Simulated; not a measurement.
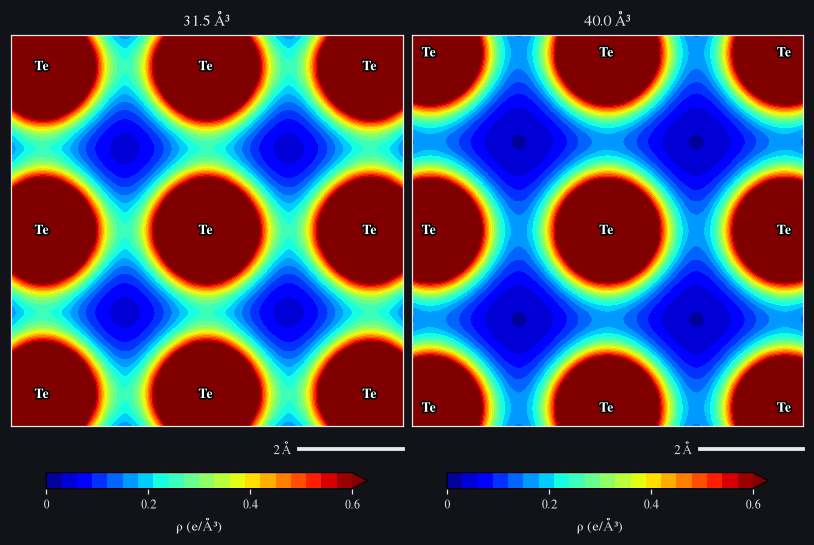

Te. The valence charge density (pseudo) of cells scaled evenly to different volumes (given per atom above each panel), on the (010) plane of each (indices in the axes of the cell below), at one length scale and on one colour scale.

A generated structure, not necessarily the stable one.

Level of theory: DFT, BLYP, plane waves (420 eV) with PAW, scalar-relativistic.

The largest cell:

```
Te
1.0
     3.42137    0.00000    0.00000
     0.00000    3.42137    0.00000
     0.00000    0.00000    3.42137
Te
1
Cartesian
  0.0000 0.0000 0.0000
```

| volume (Å³/atom) | Te–Te contact in the plane (Å) | ρ at its midpoint (e/Å³) | 
| --- | --- | --- |
| 31.47 | 3.157 | 0.244 | 
| 35.76 | 3.295 | ? | 
| 40.05 | 3.421 | 0.163 | 

**Estimate the missing row, and compare with the calculation.**

Over the known rows ln ρ falls by 1.53 per Å of Te–Te distance (the line through the two), which gives 0.198 e/Å³ at 3.295 Å; the calculation gives 0.199 e/Å³.

Timing: 3 timed runs behind this needed 1.5 to 3.5 s of wall time each, on 2 threads of Intel Xeon Platinum 8488C (Sapphire Rapids). The hosts were shared, and the program was a development build.
